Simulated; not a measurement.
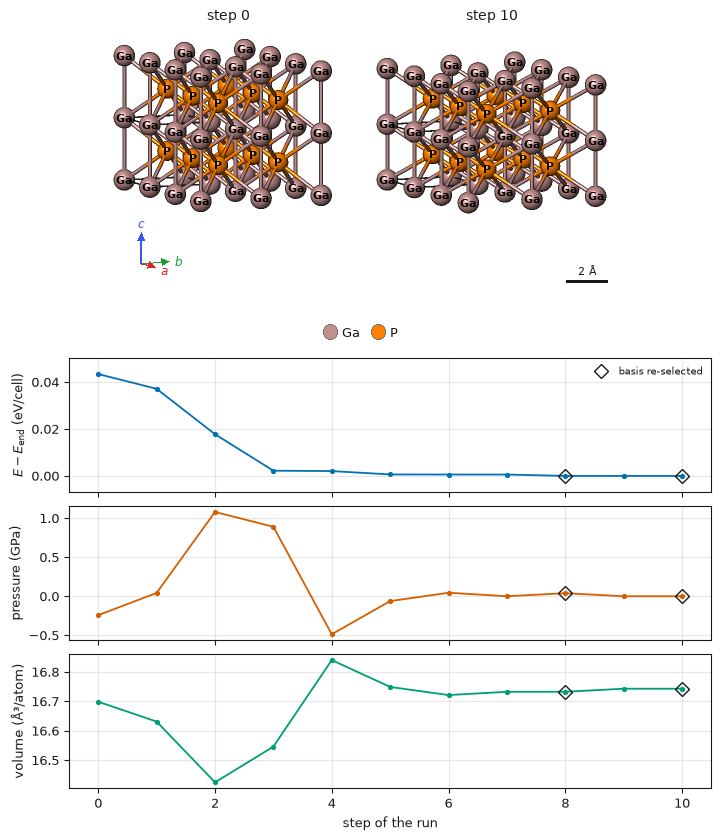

First and last geometry of a relaxation of solid GaP (a generated structure, set up in P4/mmm), with the history of the run. Style: ball-and-stick. Shown: the cell of the calculation, repeated 3 × 2 × 2 with one cell outlined, slightly off an axis.

All numbers below come from DFT PBE, scalar-relativistic, plane waves, PAW. Set-up: plane-wave cutoff 420 eV; k-point mesh 18 × 18 × 18; occupations gaussian; smearing width 0.1 eV; no spin polarisation; cell and atoms relaxed; force threshold 0.01 eV/Å; at most 80 steps.

Did the run converge, and what did it change?

It converged. No atom moves by more than 0.005 Å relative to the cell. The volume changes by +0.3 %, with a = b 3.266 → 3.457 Å (+5.8 %), c 3.130 → 2.803 Å (−10.5 %). Among the contacts that change: P–P 3.130 → 2.803 Å, Ga–Ga 3.130 → 2.803 Å, Ga–P 2.790 → 2.817 Å. The space group stays P4/mmm (No. 123). After 8 accepted moves (10 points after the start) the energy has fallen by 43.5 meV per cell of the calculation. All forces vanish by symmetry, so only the cell relaxes. Pressure: −0.24 GPa at the start and 0.00 GPa at the end. The SCF was repeated twice at an unchanged geometry on a basis and grid sized afresh for the cell, which shifted the energy by 0.6 meV per cell of the calculation at most.

| step | E − E(0), meV/atom | pressure, GPa | volume, Å³/atom | note |
| --- | --- | --- | --- | --- |
| 0 | 0.00 | -0.24 | 16.699 |  |
| 1 | -3.14 | 0.04 | 16.631 |  |
| 2 | -12.83 | 1.08 | 16.425 |  |
| 3 | -20.61 | 0.89 | 16.546 |  |
| 4 | -20.69 | -0.49 | 16.840 |  |
| 5 | -21.41 | -0.06 | 16.749 |  |
| 6 | -21.42 | 0.05 | 16.722 |  |
| 7 | -21.42 | 0.00 | 16.733 |  |
| 8 | -21.72 | 0.04 | 16.733 | same geometry, new basis |
| 9 | -21.72 | 0.00 | 16.743 |  |
| 10 | -21.73 | 0.00 | 16.743 | same geometry, new basis |

Cost: the PBE cell relaxation behind this (2 atoms in its input) took 3.9 min (wall time) on one thread of Arm Neoverse V1, with a peak memory of 0.57 GiB. The command was `dft run input.yaml --threads 1 --pin off --max-ram 2048MiB --backend cpu --events-out ev --progress --plain --runs-dir out`. The host was shared with other jobs. The program was a development build.
